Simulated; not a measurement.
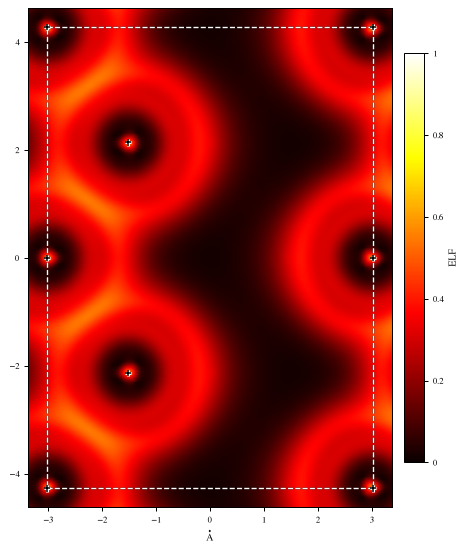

The ELF on a plane through atoms (crosses mark nuclei in the plane).

Computed with DFT, BLYP, plane waves (420 eV) with PAW, scalar-relativistic.

Candidates:
A. Ni, a = 2.53 Å, b = 2.53 Å, c = 4.16 Å, α = 90.00°, β = 90.00°, γ = 120.00°. Space group P6₃/mmc; set up as Ni, hcp; a generated structure, not necessarily the stable one; a base cell at its own volume; spin-polarised.
B. Ga, a = 6.05 Å, b = 6.05 Å, c = 6.05 Å, α = 90.00°, β = 90.00°, γ = 90.00°. Space group Fd-3m; set up as Ga, diamond; a generated structure, not necessarily the stable one.

Which candidate gave the map?

Answer. Candidate B: Ga on the (011) plane of the conventional cell, which holds Ga. Ga–Ga (2.62 Å): the ELF reaches about 0.55 near the midpoint.

Timing: of two timed runs behind this (inputs of 2 atoms), the shorter took 3.9 s of wall time and the longer 8.6 s, on 2 threads of Arm Neoverse V1. Of these: BLYP equation of state, 8.6 s. The hosts were shared, so the times are rough. The program was a development build.
